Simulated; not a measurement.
Run report: AlP, geometry relaxation

AlP (F-43m, 2 atoms in the cell), computed with DFT, r2SCAN, PAW with the program's default frozen-core files, scalar-relativistic, no spin polarisation.

The structure was built on a prototype by a generator; it need not be a known phase. It belongs to a series of runs on one base structure; here: cell relaxed at zero pressure. Figures and captions count atoms from 1; the log counts them from 0 in places.

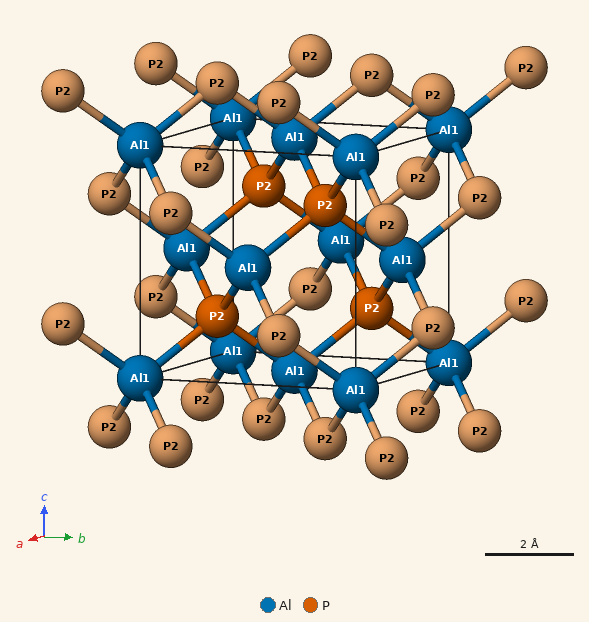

Figure 1. The starting structure (ball-and-stick view of the cell 4 times as large as that of the calculation, set on its symmetry axes, seen slightly off an axis; neighbours outside the cell are drawn fainter; atoms are numbered from 1 in the order of the input). An atom can appear more than once, as a periodic image.

Input file
```yaml
crystal:
  lattice:
    - [0.0, 2.6987740699, 2.6987740699]
    - [2.6987740699, 0.0, 2.6987740699]
    - [2.6987740699, 2.6987740699, 0.0]
  atoms:
    - { symbol: Al, position: [0.0, 0.0, 0.0] }
    - { symbol: P, position: [0.25, 0.25, 0.25] }
kpoints:
  mp_grid: { grid: [12, 12, 12] }
scf:
  occupations: { method: fermi_dirac, width: 0.08 }
hamiltonian:
  xc: r2scan
  pseudopotentials: { kind: paw }
output:
  forces: true
  stress: true
relax:
  f_tol: 0.005
  max_steps: 40
  cell: {}
```

Launch command:
```bash
dft run input.yaml --threads 1 --pin off --max-ram 2048MiB --backend cpu --events-out ev --progress --plain --runs-dir out
```

The program's output
```
Engine: dft, aarch64-unknown-linux-gnu
Pseudopotentials: kind: paw
Pseudopotential: Al, paw, valence charge 3, recommended cutoff 500 eV (meta_gga), Al.paw
Pseudopotential: P, paw, valence charge 5, recommended cutoff 500 eV (meta_gga), P.paw
Functional definition: r2SCAN
  parameter k0 = 0.174
  parameter k1 = 0.065
  parameter a1 = 4.9479
  exchange = r2scan_x(k0 = k0, k1 = k1, a1 = a1)
  correlation = r2scan_c
Crystal: 2 atoms, lattice volume = 39.312 Å³
Basis set: ecut = 500 eV, 965 PW (Γ), exchange–correlation on 120×120×120 points (64 copies of the dense FFT grid, shifted against one another)
Bands: 8, of which v1, the nominal top of the filled ones, is band 4 counted from 1 (3 counted from 0)
Symmetry: 24 space group operations
Space group: F-43m (ITA 216), of the structure as read, at distance tolerance 3.4e-5 Å
k-points: 72 of 1728 (time reversal used)
Non-local potential: Al, projectors of the file, l = 0: 2, l = 1: 2, l = 2: 1
Non-local potential: P, projectors of the file, l = 0: 2, l = 1: 2, l = 2: 2
PAW form: soft (Blöchl's): semilocal exchange-correlation on the pseudo side does not see the compensation charge
PAW frozen core: Al, regenerated for the run's functional (the file was generated under x = pbe(κ = 0.804, μ = 0.2195149727645171), c = pbe(β = 0.06672455060314922))
PAW frozen core: P, regenerated for the run's functional (the file was generated under x = pbe(κ = 0.804, μ = 0.2195149727645171), c = pbe(β = 0.06672455060314922))
PAW one-centre angular grid: Al, 302 points (default); XC on 160 Gauss nodes
PAW one-centre angular grid: P, 302 points (default); XC on 160 Gauss nodes
Initial density: superposition of atomic densities (neutral atoms: chi_scale 0, normalization atom), corrected by the library's trained network
Initial wavefunctions: pseudopotential atomic-orbital guess
Functional: x = r2scan, c = r2scan; τ floored in thin density (d = 2e-4 eV/Å³)
SCF iter   1: F=—  HF=-1301.008905 eV  |F-HF|=—  |Δ(HF+E_count)|=         —  Δρ=2.88e-3  dr2=2.70e-3  dr2_τ=1.51e-2  ethr=1.77e-3  ⟨swp⟩=5.8  Hψ=5280  notcnv=0
preconditioner: auto → none  [insulator: Δε(μ)=1.785 eV  Ē_g=10.814 eV  σ=0.080 eV  W_gap=1.00  n_scr=8 (ndim 8)  ℏωp=16.8 eV  f_vac=0.000  D(μ)=0.00/eV (n_scr^D=0)  ε∞_Penn≈3.4]
SCF iter   2: F=—  HF=-1301.042912 eV  |F-HF|=—  |Δ(HF+E_count)|=   3.40e-2  Δρ=2.01e-3  dr2=1.27e-3  dr2_τ=1.92e-5  ethr=3.38e-5  ⟨swp⟩=2.6  Hψ=1800  notcnv=0
SCF iter   3: F=—  HF=-1301.043045 eV  |F-HF|=—  |Δ(HF+E_count)|=   1.33e-4  Δρ=8.76e-4  dr2=5.24e-4  dr2_τ=7.19e-6  ethr=1.59e-5  ⟨swp⟩=2.0  Hψ=861  notcnv=0
SCF iter   4: F=—  HF=-1301.042958 eV  |F-HF|=—  |Δ(HF+E_count)|=   8.64e-5  Δρ=1.85e-4  dr2=2.04e-5  dr2_τ=2.32e-7  ethr=6.55e-6  ⟨swp⟩=2.6  Hψ=845  notcnv=0
SCF iter   5: F=—  HF=-1301.042965 eV  |F-HF|=—  |Δ(HF+E_count)|=   6.78e-6  Δρ=3.52e-5  dr2=3.90e-7  dr2_τ=8.33e-9  ethr=2.55e-7  ⟨swp⟩=2.0  Hψ=857  notcnv=0
SCF iter   6: F=-1301.042965 eV  HF=-1301.042965 eV  |F-HF|=1.78e-9  |Δ(HF+E_count)|=   1.03e-7  Δρ=2.05e-6  dr2=6.95e-10  dr2_τ=7.00e-11  ethr=1.25e-9  ⟨swp⟩=5.0  Hψ=1934  notcnv=0
SCF 1 converged in 6 iterations: F = -1301.042965 eV  dr2 = 6.95e-10
  greatest PAW one-centre occupation: 0.778 electrons in one spin orbital (limit 2), on the P atom at site 1 (counted from 0), in its partial waves of l = 0
relax step   1: F+E_penalty+E_count = -1301.04296500 eV  Δ(F+E_penalty+E_count) = +0.000e0 eV  max|allowed force component| = 1.665e-16 eV/Å  Δτ_max = 0.0000 Å  P = +4.431 GPa  Ω = 39.312 Å³  (6 SCF iters, dr2 threshold 1.00e-7 eV, accepted)
Crystal: 2 atoms, lattice volume = 40.662 Å³
Basis set: ecut = 500 eV, 1037 PW (Γ), exchange–correlation on 120×120×120 points (64 copies of the dense FFT grid, shifted against one another)
Initial density: handed on by an earlier stage of this run
Initial wavefunctions: those handed on with the density
iter 1 solved again at ethr=2.60e-5 eV; its pass at ethr=3.10e-3 eV (dr2=2.08e-3 eV) is discarded
SCF iter   1: F=—  HF=-1301.062296 eV  |F-HF|=—  |Δ(HF+E_count)|=         —  Δρ=1.72e-3  dr2=2.06e-3  dr2_τ=6.34e-4  ethr=2.60e-5  ⟨swp⟩=2.1  Hψ=5635  notcnv=0
preconditioner: auto → none  [insulator: Δε(μ)=1.898 eV  Ē_g=10.618 eV  σ=0.080 eV  W_gap=1.00  n_scr=8 (ndim 8)  ℏωp=16.5 eV  f_vac=0.000  D(μ)=0.00/eV (n_scr^D=0)  ε∞_Penn≈3.4]
SCF iter   2: F=—  HF=-1301.065388 eV  |F-HF|=—  |Δ(HF+E_count)|=   3.09e-3  Δρ=7.88e-4  dr2=3.14e-4  dr2_τ=3.56e-6  ethr=2.58e-5  ⟨swp⟩=2.0  Hψ=1033  notcnv=0
SCF iter   3: F=—  HF=-1301.065401 eV  |F-HF|=—  |Δ(HF+E_count)|=   1.23e-5  Δρ=1.13e-4  dr2=4.38e-6  dr2_τ=3.50e-7  ethr=3.92e-6  ⟨swp⟩=2.1  Hψ=869  notcnv=0
SCF iter   4: F=—  HF=-1301.065403 eV  |F-HF|=—  |Δ(HF+E_count)|=   2.26e-6  Δρ=2.77e-5  dr2=2.01e-7  dr2_τ=6.10e-9  ethr=2.50e-9  ⟨swp⟩=3.9  Hψ=2469  notcnv=0
SCF iter   5: F=-1301.065403 eV  HF=-1301.065403 eV  |F-HF|=1.21e-10  |Δ(HF+E_count)|=   1.08e-7  Δρ=3.27e-6  dr2=7.41e-9  dr2_τ=6.27e-11  ethr=2.50e-9  ⟨swp⟩=4.9  Hψ=1817  notcnv=0
SCF 2 converged in 5 iterations: F = -1301.065403 eV  dr2 = 7.41e-9
  greatest PAW one-centre occupation: 0.777 electrons in one spin orbital (limit 2), on the P atom at site 1 (counted from 0), in its partial waves of l = 0
relax step   2: F+E_penalty+E_count = -1301.06540300 eV  Δ(F+E_penalty+E_count) = -2.244e-2 eV  max|allowed force component| = 7.401e-17 eV/Å  Δτ_max = 0.0000 Å  P = +1.015 GPa  Ω = 40.662 Å³  energy of the carried Pulay correction = -9.929e-5 eV  (5 SCF iters, dr2 threshold 2.00e-7 eV, accepted)
Crystal: 2 atoms, lattice volume = 41.081 Å³
iter 1 solved again at ethr=2.29e-6 eV; its pass at ethr=3.10e-3 eV (dr2=1.83e-4 eV) is discarded
SCF iter   1: F=—  HF=-1301.066487 eV  |F-HF|=—  |Δ(HF+E_count)|=         —  Δρ=5.12e-4  dr2=1.85e-4  dr2_τ=5.61e-5  ethr=2.29e-6  ⟨swp⟩=2.0  Hψ=5227  notcnv=0
preconditioner: auto → none  [insulator: Δε(μ)=1.924 eV  Ē_g=10.578 eV  σ=0.080 eV  W_gap=1.00  n_scr=8 (ndim 8)  ℏωp=16.4 eV  f_vac=0.000  D(μ)=0.00/eV (n_scr^D=0)  ε∞_Penn≈3.4]
SCF iter   2: F=—  HF=-1301.066774 eV  |F-HF|=—  |Δ(HF+E_count)|=   2.87e-4  Δρ=2.36e-4  dr2=2.82e-5  dr2_τ=3.19e-7  ethr=2.29e-6  ⟨swp⟩=2.0  Hψ=853  notcnv=0
SCF iter   3: F=—  HF=-1301.066776 eV  |F-HF|=—  |Δ(HF+E_count)|=   1.83e-6  Δρ=3.50e-5  dr2=4.53e-7  dr2_τ=3.32e-8  ethr=3.52e-7  ⟨swp⟩=2.0  Hψ=867  notcnv=0
SCF iter   4: F=-1301.066776 eV  HF=-1301.066776 eV  |F-HF|=6.76e-9  |Δ(HF+E_count)|=   1.67e-7  Δρ=8.49e-6  dr2=1.97e-8  dr2_τ=6.04e-10  ethr=2.50e-9  ⟨swp⟩=5.0  Hψ=1901  notcnv=0
SCF 3 converged in 4 iterations: F = -1301.066776 eV  dr2 = 1.97e-8
  greatest PAW one-centre occupation: 0.776 electrons in one spin orbital (limit 2), on the P atom at site 1 (counted from 0), in its partial waves of l = 0
relax step   3: F+E_penalty+E_count = -1301.06677591 eV  Δ(F+E_penalty+E_count) = -1.373e-3 eV  max|allowed force component| = 6.014e-17 eV/Å  Δτ_max = 0.0000 Å  P = +0.065 GPa  Ω = 41.081 Å³  energy of the carried Pulay correction = -1.290e-4 eV  (4 SCF iters, dr2 threshold 2.00e-7 eV, accepted)
Crystal: 2 atoms, lattice volume = 41.110 Å³
iter 1 solved again at ethr=9.85e-9 eV; its pass at ethr=3.10e-3 eV (dr2=7.88e-7 eV) is discarded
SCF iter   1: F=—  HF=-1301.066778 eV  |F-HF|=—  |Δ(HF+E_count)|=         —  Δρ=3.45e-5  dr2=8.01e-7  dr2_τ=2.53e-7  ethr=9.85e-9  ⟨swp⟩=2.1  Hψ=5275  notcnv=0
preconditioner: auto → none  [insulator: Δε(μ)=1.927 eV  Ē_g=10.579 eV  σ=0.080 eV  W_gap=1.00  n_scr=8 (ndim 8)  ℏωp=16.4 eV  f_vac=0.000  D(μ)=0.00/eV (n_scr^D=0)  ε∞_Penn≈3.4]
SCF iter   2: F=—  HF=-1301.066780 eV  |F-HF|=—  |Δ(HF+E_count)|=   1.48e-6  Δρ=1.79e-5  dr2=1.47e-7  dr2_τ=2.03e-9  ethr=9.85e-9  ⟨swp⟩=2.0  Hψ=853  notcnv=0
SCF iter   3: F=-1301.066780 eV  HF=-1301.066780 eV  |F-HF|=7.33e-10  |Δ(HF+E_count)|=   3.35e-8  Δρ=2.40e-6  dr2=2.26e-9  dr2_τ=1.72e-10  ethr=1.32e-10  ⟨swp⟩=3.7  Hψ=2414  notcnv=0
SCF 4 converged in 3 iterations: F = -1301.066780 eV  dr2 = 2.26e-9
relax step   4: F+E_penalty+E_count = -1301.06677989 eV  Δ(F+E_penalty+E_count) = -3.972e-6 eV  max|allowed force component| = 9.021e-17 eV/Å  Δτ_max = 0.0000 Å  P = +0.001 GPa  Ω = 41.110 Å³  energy of the carried Pulay correction = -1.311e-4 eV  (3 SCF iters, dr2 threshold 1.05e-8 eV, accepted)
Initial wavefunctions: pseudopotential atomic-orbital guess (no wavefunctions were taken with the density)
iter 1 solved again at ethr=1.87e-7 eV; its pass at ethr=3.10e-3 eV (dr2=1.49e-5 eV) is discarded
SCF iter   1: F=—  HF=-1301.066901 eV  |F-HF|=—  |Δ(HF+E_count)|=         —  Δρ=1.81e-5  dr2=1.05e-8  dr2_τ=7.18e-8  ethr=1.87e-7  ⟨swp⟩=3.2  Hψ=7001  notcnv=0
preconditioner: auto → none  [insulator: Δε(μ)=1.927 eV  Ē_g=10.580 eV  σ=0.080 eV  W_gap=1.00  n_scr=8 (ndim 8)  ℏωp=16.4 eV  f_vac=0.000  D(μ)=0.00/eV (n_scr^D=0)  ε∞_Penn≈3.4]
SCF iter   2: F=—  HF=-1301.066901 eV  |F-HF|=—  |Δ(HF+E_count)|=   3.16e-7  Δρ=9.44e-6  dr2=3.11e-9  dr2_τ=6.40e-9  ethr=1.31e-10  ⟨swp⟩=3.2  Hψ=1035  notcnv=0
SCF iter   3: F=—  HF=-1301.066901 eV  |F-HF|=—  |Δ(HF+E_count)|=   1.16e-7  Δρ=1.19e-6  dr2=3.06e-10  dr2_τ=6.66e-11  ethr=3.88e-11  ⟨swp⟩=2.1  Hψ=876  notcnv=0
SCF iter   4: F=-1301.066901 eV  HF=-1301.066901 eV  |F-HF|=3.77e-11  |Δ(HF+E_count)|=   1.28e-9  Δρ=2.19e-7  dr2=8.34e-12  dr2_τ=3.87e-12  ethr=1.00e-12  ⟨swp⟩=5.2  Hψ=2857  notcnv=0
SCF 5 converged in 4 iterations: F = -1301.066901 eV  dr2 = 8.34e-12
relax step   5: F+E_penalty+E_count = -1301.06690094 eV  Δ(F+E_penalty+E_count) = -1.211e-4 eV  max|allowed force component| = 6.939e-17 eV/Å  Δτ_max = 0.0000 Å  P = -0.001 GPa  Ω = 41.110 Å³  stress off target by 5.67e-4 GPa  SCF on the basis re-selected at this cell (its energy is not comparable with the rows above)  (4 SCF iters)
```

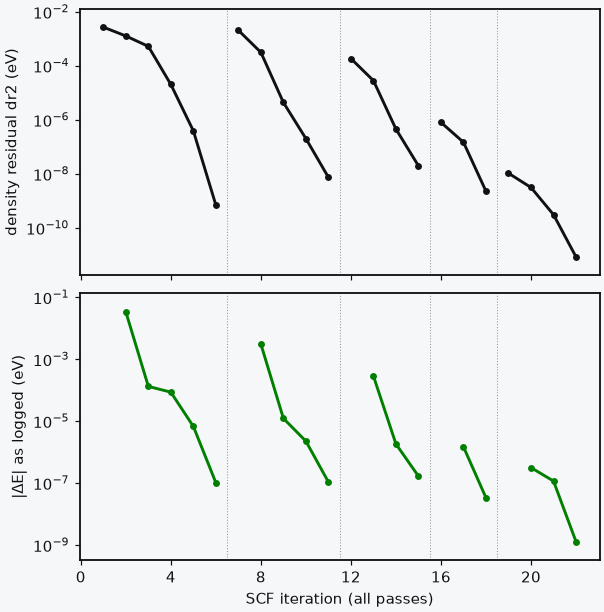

Figure 2. Convergence of the self-consistent field: density residual dr2 and size of the energy change against the SCF iteration. The dotted lines part the SCF passes of the relaxation: geometry steps, rejected trials and re-solves on a re-selected basis. The 5 passes take 3 to 6 iterations each, 22 in all.

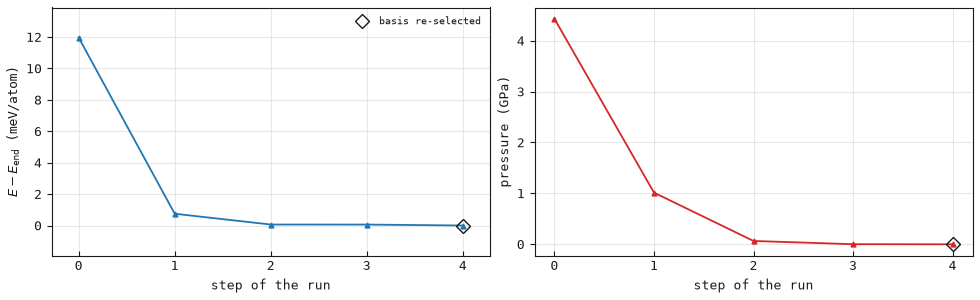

Figure 3. Progress of the relaxation, step by step (the first geometry is step 0 here and step 1 in the log).

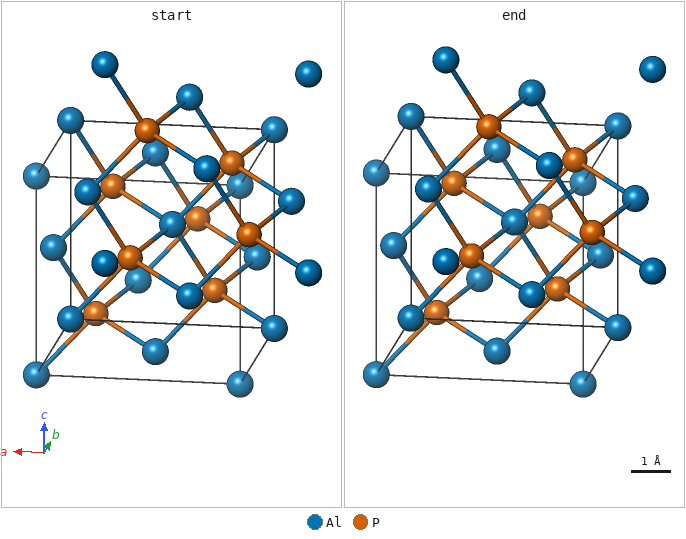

Figure 4. Before (left) and after (right) the relaxation, at one scale (ball-and-stick view of the cell 4 times as large as that of the calculation, set on its symmetry axes, repeated 1 × 2 × 1, seen at an oblique angle). Over 3 geometry steps the energy falls by 11.9 meV per atom. All forces vanish by symmetry, so only the cell relaxes. Pressure: 4.43 GPa at the start and 0.00 GPa at the end. The atoms keep their places relative to the cell (all moves are under 0.005 Å). Cell: a = b = c 5.398 → 5.479 Å (+1.5 %). Volume +4.6 %. Among the contacts that change: Al1–P2 2.337 → 2.372 Å. The space group stays F-43m (No. 216). A last SCF at the same geometry on a re-selected plane-wave basis shifts the energy by −0.1 meV per atom. (Atoms are counted from 1 in the order of the input.)

```
basis re-selected at this cell: Δ(F+E_penalty+E_count) = -1.211e-4 eV, ΔP = -0.002 GPa vs the last step (what re-selecting the basis moved, of the pressure what is left beyond the Pulay correction that the steps carried, after the strain that the cell walked since its last selection, with what the two solves' SCF thresholds leave and, on support functions, any second-order correction that the steps lacked; it is no measure of the basis error at this ecutwfc). This SCF's stress stands 5.67e-4 GPa from its target on what of the cell is left free (relax.cell.stress_tol is 5.00e-2 GPa) and its largest allowed force component is 6.94e-17 eV/Å (relax.f_tol is 5.00e-3 eV/Å): within both
SCF converged after 4 iterations
Free energy (F): -1301.066901 eV
Harris-Foulkes:  -1301.066901 eV  (|F-HF|=3.77e-11)
Internal energy: -1301.066901 eV  (E = F + TS)
E sigma→0 (E₀):  -1301.066901 eV
Entropy (-TS):   -0.000000 eV (-0.000 meV/atom)
Fermi energy:    5.809603 eV
--- Per-component energies (eV) ---
  E_band       = 1.700755
  E_kinetic    = 93.917599
  E_local      = -82.317961  (includes V_loc(G=0)·N_el)
  E_nonlocal   = 43.310727
  E_hartree    = 25.362215
  E_xc         = -95.642302
  E_vxc        = -96.652043  (∫ρ·V_xc dr)
  E_paw        = -1049.069510  (= ΣΔE_a)
  E_vpaw       = -11.358266  (= ΣTr[D̂ρ^β])
  E_aug_tail   = -0.000000  (compensation charges beyond the density's cutoff)
  E_vtau       = 4.076259  (kinetic-family band-sum trace: ∫τ·v_τ [+ j·A + Jᵃ·Aᵃ] dr)
  E_ewald      = -236.476718
  E_core_change = -0.150950  (= ΣΔE_core)
  E_smearing   = -0.000000  (= −TS)
  E_closure    = 0.000000  (closes the sum)
  Σ components = -1301.066901   (vs F -1301.066901, Δ=0.00e0)
--- Forces (eV/Å), atoms counted from 1 ---
  atom   1  Al     0.00000000    -0.00000000    -0.00000000
  atom   2  P     -0.00000000     0.00000000     0.00000000
  max |Σ_I F_I| component: 2.78e-17 eV/Å
--- Stress (GPa, compression-positive) ---
       -0.000567       0.000000       0.000000
        0.000000      -0.000567       0.000000
       -0.000000       0.000000      -0.000567
  P = ⅓ Tr σ = -0.0006 GPa (-0.006 kbar)
--- Relaxed structure (4 steps of the walk, 4 accepted, 1 SCFs on fresh bases) ---
  F+E_penalty+E_count = -1301.06690094 eV   max|allowed force component| = 6.939e-17 eV/Å   (the final SCF, on the basis selected at the relaxed cell)
  cell:  # Å, volume = 41.1100 Å³
    - [8.662132455922506e-34, 2.7392982283640652, 2.7392982283640652]
    - [2.7392982283640652, 3.97439018565856e-33, 2.7392982283640652]
    - [2.7392982283640652, 2.7392982283640652, 6.0634927191457525e-33]
  atoms:
    - { symbol: Al, position: [-5.597546371062892e-34, 9.403580556964886e-34, 6.073300644300641e-34] }
    - { symbol: P, position: [0.24999999999999997, 0.24999999999999997, 0.24999999999999997] }
```

Trajectory as extended XYZ (Å, eV, eV/Å), 5 frames, from step=1 to step=5
```
2
Lattice="0.0000 2.6988 2.6988 2.6988 0.0000 2.6988 2.6988 2.6988 0.0000" Properties=species:S:1:pos:R:3:forces:R:3 step=1 energy=-1301.04297 pressure_GPa=4.43
Al    0.0000    0.0000    0.0000    0.0000   0.0000   0.0000
P     1.3494    1.3494    1.3494    0.0000   0.0000   0.0000
2
Lattice="0.0000 2.7293 2.7293 2.7293 0.0000 2.7293 2.7293 2.7293 0.0000" Properties=species:S:1:pos:R:3:forces:R:3 step=2 energy=-1301.06540 pressure_GPa=1.02
Al    0.0000    0.0000    0.0000    0.0000   0.0000   0.0000
P     1.3647    1.3647    1.3647    0.0000   0.0000   0.0000
2
Lattice="0.0000 2.7387 2.7387 2.7387 0.0000 2.7387 2.7387 2.7387 0.0000" Properties=species:S:1:pos:R:3:forces:R:3 step=3 energy=-1301.06678 pressure_GPa=0.06
Al    0.0000    0.0000    0.0000    0.0000   0.0000   0.0000
P     1.3693    1.3693    1.3693    0.0000   0.0000   0.0000
2
Lattice="0.0000 2.7393 2.7393 2.7393 0.0000 2.7393 2.7393 2.7393 0.0000" Properties=species:S:1:pos:R:3:forces:R:3 step=4 energy=-1301.06678 pressure_GPa=0.00
Al    0.0000    0.0000    0.0000    0.0000   0.0000   0.0000
P     1.3696    1.3696    1.3696    0.0000   0.0000   0.0000
2
Lattice="0.0000 2.7393 2.7393 2.7393 0.0000 2.7393 2.7393 2.7393 0.0000" Properties=species:S:1:pos:R:3:forces:R:3 step=5 energy=-1301.06690 pressure_GPa=-0.00
Al    0.0000    0.0000    0.0000    0.0000   0.0000   0.0000
P     1.3696    1.3696    1.3696    0.0000   0.0000   0.0000
```

Results in brief

```csv
quantity,value
outcome,converged
space group (tolerance 0.01 Å),F-43m (216)
electrons treated,8
free energy,−1301.0669 eV
Fermi energy,5.810 eV
pressure,0.00 GPa
final volume,41.11 Å³
largest force (length of the vector) at the end,under 0.001 eV/Å
final cell,"a = 3.874 Å, b = 3.874 Å, c = 3.874 Å, α = 60.00°, β = 60.00°, γ = 60.00°"
hardware,"1 thread of Arm Neoverse V1, 112 GiB of memory available, shared host"
wall time,25 s
peak memory,0.45 GiB
```
